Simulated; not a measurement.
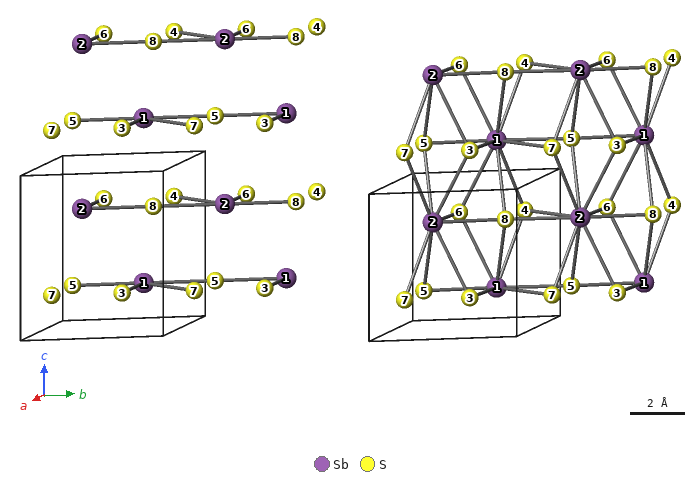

Two geometries of crystalline SbS3 (built on the Ni3Sn (D0_19)_194 type) (coarse preliminary run), drawn at one scale. One is the start of a relaxation, the other its converged end. The picture is a ball-and-stick view of the cell of the calculation, repeated 1 × 2 × 2 with one cell outlined, seen slightly off an axis.

The calculation used an electronic-structure code, DFT r2SCAN, scalar-relativistic, plane waves, PAW. Set-up: plane-wave cutoff 500 eV; k-point mesh 6 × 6 × 4; occupations gaussian; smearing width 0.1 eV; no spin polarisation; cell and atoms relaxed; force threshold 0.04 eV/Å; at most 70 steps.

### Which geometry has the lower energy?

The left one is the relaxed one. Case: Ni3Sn (D0_19) type (P6_3/mmc, No. 194). The energy falls by 0.150 eV per cell of the calculation in 8 accepted moves (10 points after the start). Largest force component: 0.38 eV/Å at the start, 0.0051 eV/Å at the end. The pressure goes from 1.25 to 0.13 GPa. The line search rejected the trial step at point 7 of the run, counted from 0. The SCF was repeated once at an unchanged geometry on a basis and grid sized afresh for the cell, which shifted the energy by 1.4 meV per cell of the calculation at most. The largest moves relative to the cell, 0.16 Å, are those of S3, S4, S5, S6, S7 and S8. S6 goes along [−1 −2 0]. Sb stays in place. The volume changes by +4.6 %, with a = b 5.702 → 5.513 Å (−3.3 %), c 5.597 → 6.264 Å (+11.9 %). Some distances before and after: S3–S5 3.183 → 2.793 Å, Sb1–S4 3.154 → 3.504 Å, Sb1–S3 2.858 → 2.756 Å. Among the angles between lasting bonds that change: S3–Sb1–S3 172.3° → 179.1°, Sb1–S3–Sb1 172.3° → 179.1°, S3–Sb1–S5 67.7° → 60.9°. The space group stays P6_3/mmc (No. 194). The run took 5.2 min on 1 thread of AMD EPYC 7R43 64-Core Processor (Zen 3) (shared host), peak memory 0.92 GiB.
